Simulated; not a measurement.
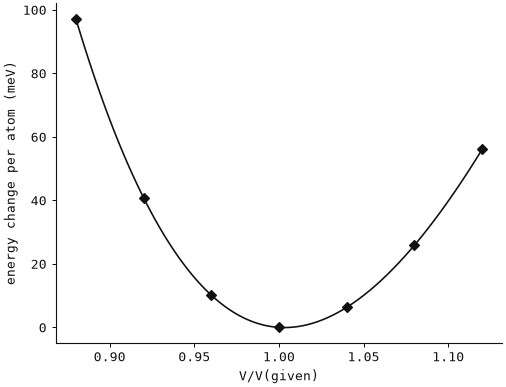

The plot gives the computed energy change per atom against V/V(given).

Computed with an electronic-structure code: plane-wave DFT, scalar-relativistic PAW made under PBE with cores redone for the functional, no dispersion; the given relaxed cell is scaled uniformly, energy at zero smearing counts from the unscaled cell, pressure at the given Fermi-Dirac smearing is positive in compression. Level: RPBE, no spin polarisation.

For which of these solids was it computed?
A. Pb, Fm-3m (No. 225), 33.2 Å³/atom
B. Ta, Fm-3m (No. 225), 19.2 Å³/atom
C. Si, Pm-3m (No. 221), 16.4 Å³/atom

C, Si: energy change per atom from 0.00 meV to 97.27 meV, V0 16.47 Å³/atom, B0 98.6 GPa. The others give: Ta, energy change per atom from 0 meV to 192 meV, V0 19.15 Å³/atom, B0 183 GPa; Pb, energy change per atom from 0.00 meV to 68.61 meV, V0 33.29 Å³/atom, B0 34.4 GPa.

Cost: 21 timed runs behind this (RPBE equation of state) took 0.51 to 1.8 s of wall time each (median 0.89 s), on 2 to 4 threads (processor not recorded). The program was a development build.
